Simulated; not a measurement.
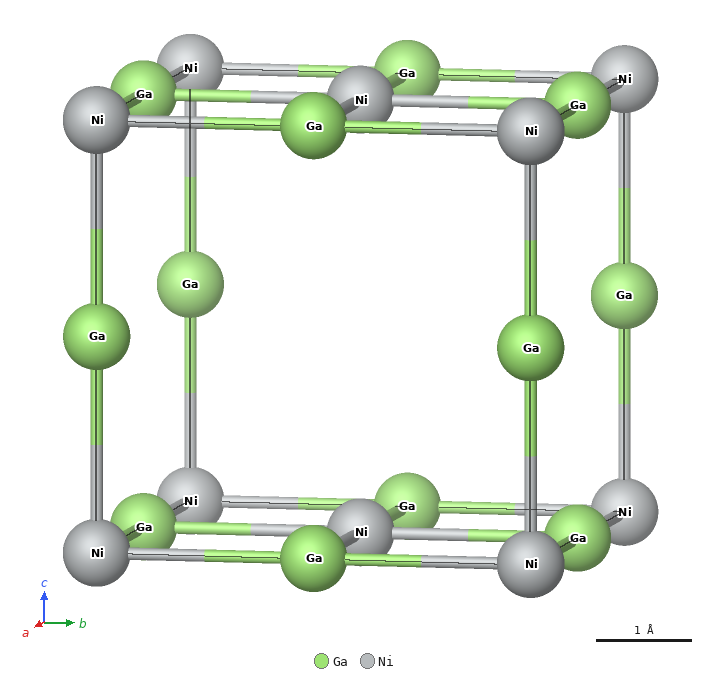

Crystal structure, ball-and-stick style, seen slightly off an axis. The conventional unit cell is drawn as a box. Cell: a = 4.69 Å, b = 4.69 Å, c = 4.60 Å, α = 90.00°, β = 90.00°, γ = 90.00°.

The initial geometry was a random cell made by a generator, so it need not be a real form of the compound. Earlier steps of the study may have refined or changed the cell and positions. It was run through an electronic-structure code as a DFT input.

Q: In words:

A: It has the composition Ga₃Ni₂. Space group: P4/mmm (No. 123). Lattice: primitive tetragonal. It has 5 atoms to the cell (3 Ga, 2 Ni). Ga takes two kinds of site: 2f with four Ni in a square planar arrangement at about 2.3 Å; 1b with two Ni in a linear arrangement at about 2.3 Å. Ni takes two kinds of site: 1c with four Ga in a square planar arrangement at about 2.3 Å; 1a with six Ga in an octahedral arrangement at about 2.3 Å. The bonds build a three-dimensional framework.

Results below were computed with an electronic-structure code, DFT PBE, scalar-relativistic, plane waves, PAW; the settings were cutoff 420 eV, an 8×8×8 sampling of the Brillouin zone, Gaussian smearing of 0.1 eV, no spin polarisation (a spin-restricted run, not always the ground state).

Q: Predict the gap.

A: A metal: bands cross the Fermi level.

Q: Give the Bader charge of each element.

A: Ga +0.26 to +0.32 e; Ni -0.55 to -0.29 e.

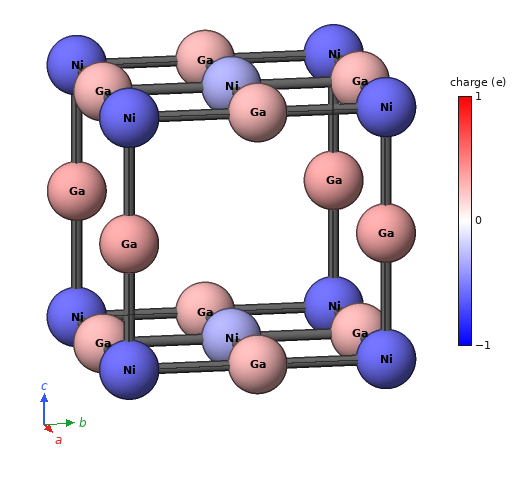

The atoms coloured by those charges. The run's cell of 5 atoms is drawn.

Q: Does this geometry sit at a stationary point of the energy?

A: Yes. All forces vanish to within 0.01 eV/Å. The pressure is 0.0 GPa, close to zero.

Run time: the PBE single point behind this (5 atoms in its input) took 87 s of wall time on one thread of Intel Xeon 6975P-C (Granite Rapids), with a peak memory of 0.7 GiB. The command was `dft run input.yaml --threads 1 --pin off --max-ram 2560MiB --backend cpu --events-out ev --progress --plain --runs-dir out`. The host was shared with other jobs. The program was a development build.
